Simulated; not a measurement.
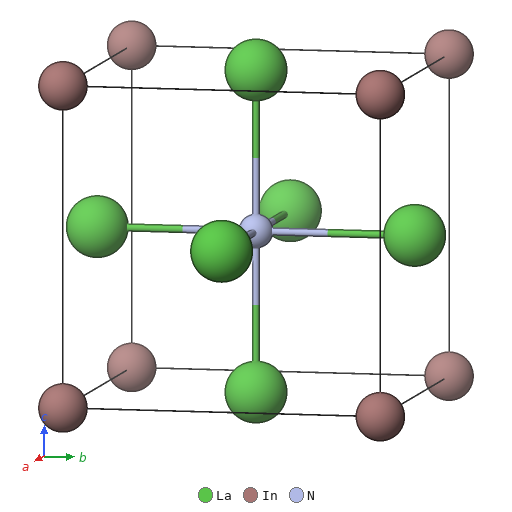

System: La₃InN, space group Pm-3m (No. 221) (cell built by us, not taken from a database). The picture shows the conventional cell.

Input file:
```
crystal:
  lattice:
    - [5.0650710319, 0.0, 0.0]
    - [0.0, 5.0650710319, 0.0]
    - [0.0, 0.0, 5.0650710319]
  atoms:
    - { symbol: La, position: [0.0, 0.5, 0.5] }
    - { symbol: La, position: [0.5, 0.0, 0.5] }
    - { symbol: La, position: [0.5, 0.5, 0.0] }
    - { symbol: In, position: [0.0, 0.0, 0.0] }
    - { symbol: "N", position: [0.5, 0.5, 0.5] }
basis:
  ecutwfc: 420
  ecutrho_ratio: 4
kpoints:
  mp_grid: { grid: [8, 8, 8] }
hamiltonian:
  xc: pbesol
scf:
  occupations: { method: gaussian, width: 0.15 }
output: {}
phonons:
  method: fd
  supercell: [2, 2, 2]
  qpath:
    path:
      - [[0.0, 0.0, 0.0], [0.0, 0.5, 0.0], [0.5, 0.5, 0.0], [0.0, 0.0, 0.0], [0.5, 0.5, 0.5], [0.0, 0.5, 0.0]]
      - [[0.5, 0.5, 0.5], [0.5, 0.5, 0.0]]
    npoints: 6
  temperatures: { t_min: 0, t_max: 1000, t_step: 100 }
```

Run as:
```bash
dft run input.yaml --threads 4 --pin off --max-ram 8192MiB --backend cpu --events-out ev --progress --plain --runs-dir out
```

Calculation: plane-wave density functional theory, PAW datasets, Gaussian smearing 0.15 eV: harmonic lattice thermodynamics at fixed volume from displacements in the supercell given; kB is Boltzmann's constant. Level: PBEsol, no spin polarisation.

- PAW set: soft_2
- wave cutoff: 420 eV
- k mesh of unit cell: 8×8×8
- supercell: (2, 2, 2)

Predict the phonon free energy, phonon entropy and phonon heat capacity against temperature. The temperature takes the values 100, 200, 300, 400, 500, 600, 700, 800, 900, 1000 K.

The phonon free energy falls from 18 meV/atom at temperature 100 K to −474 meV/atom at 1000 K. The phonon entropy rises from 2.116 kB/atom at temperature 100 K to 8.512 kB/atom at 1000 K. The phonon heat capacity rises from 2.210 kB/atom at temperature 100 K to 2.986 kB/atom at 1000 K. The zero point phonon energy is 25.2 meV/atom.

```tsv
temperature (K)	phonon free energy (meV/atom)	phonon entropy (kB/atom)	phonon heat capacity (kB/atom)
100	18	2.116	2.210
200	-9	3.838	2.707
300	-47	4.969	2.856
400	-94	5.800	2.916
500	-146	6.454	2.945
600	-204	6.992	2.961
700	-267	7.450	2.971
800	-333	7.847	2.978
900	-402	8.198	2.982
1000	-474	8.512	2.986
```

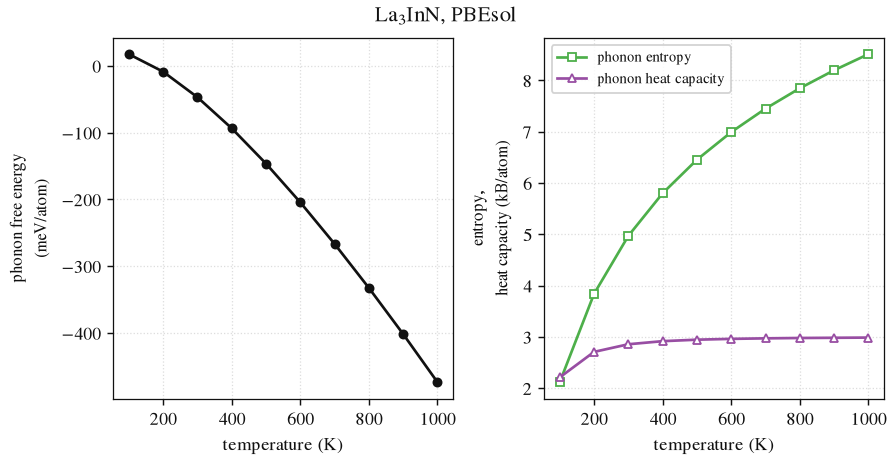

Keep in mind: a metal or a gap under 0.1 eV, low and unstable modes depend on mesh and smearing.

The PBEsol phonon run behind this needed 10 min of wall time on 4 threads of Arm Neoverse V1, with a peak memory of 6.8 GiB. The host was shared with other jobs. The program was a development build.
